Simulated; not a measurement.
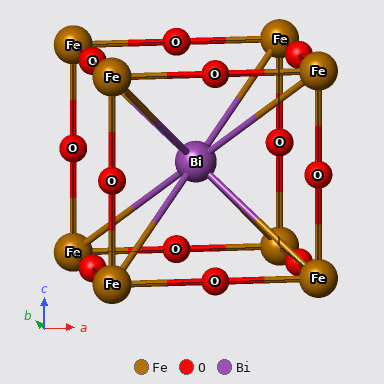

A ball-and-stick rendering, viewed slightly off an axis. The edges of the simulation cell are marked.

```yaml
crystal:
  lattice:
    - [3.99507, 0.00000, 0.00000]
    - [0.00000, 3.99507, 0.00000]
    - [0.00000, 0.00000, 3.99507]
  atoms:
    - { symbol: Fe, position: [0.00000, 0.00000, 0.00000] }
    - { symbol: O, position: [0.50000, 0.00000, 0.00000] }
    - { symbol: O, position: [0.00000, 0.50000, 0.00000] }
    - { symbol: O, position: [0.00000, 0.00000, 0.50000] }
    - { symbol: Bi, position: [0.50000, 0.50000, 0.50000] }
```

Electronic-structure method: DFT, PAW plane waves, r2SCAN. Parameters: an energy cutoff of 500 eV, Brillouin-zone sampling on a 6×6×6 mesh, Gaussian smearing of 0.063 eV, collinear spins. The state is ferromagnetic. The pressure of the cell is -11 GPa.

Question: What net charge does each kind of atom have (Bader)?

Answer: Fe +1.88 e; Bi +1.89 e; O -1.26 e.

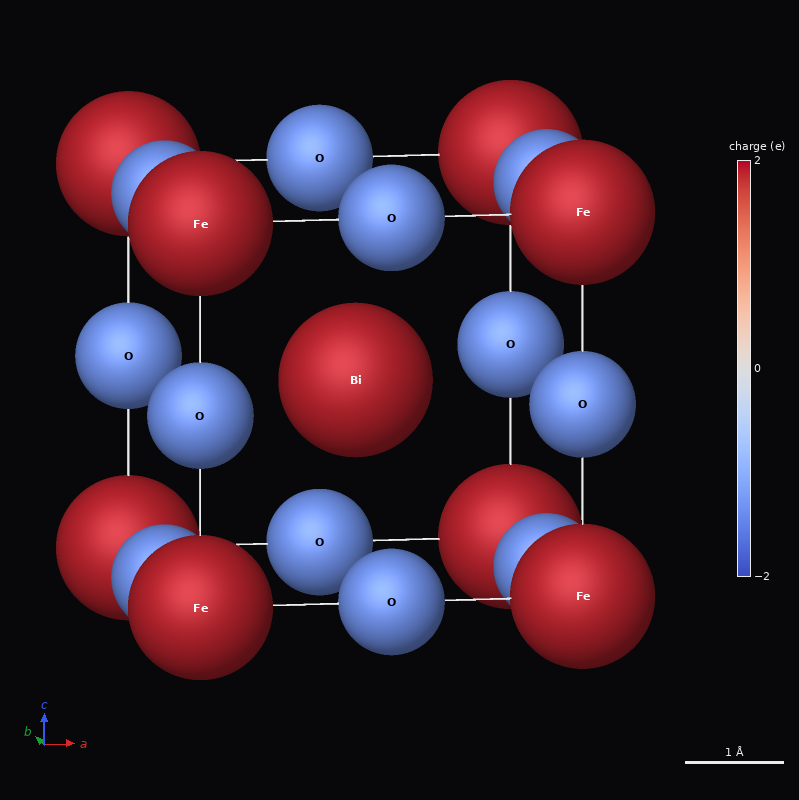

The atoms coloured by those charges.

The geometry is that of a generated cell, made by putting these elements into a known structure type (the compound may or may not exist in this form), without relaxation. An electronic-structure calculation with the program was run on it.

At this level of theory the cell isn't at rest (stretched, at -11 GPa), so its distances can differ from those at equilibrium, the more so the softer the solid, and its magnetic state may change on relaxation.

Cost: the run behind this (5 atoms in its input) took 76 s on one thread (processor not recorded). The program was a development build.
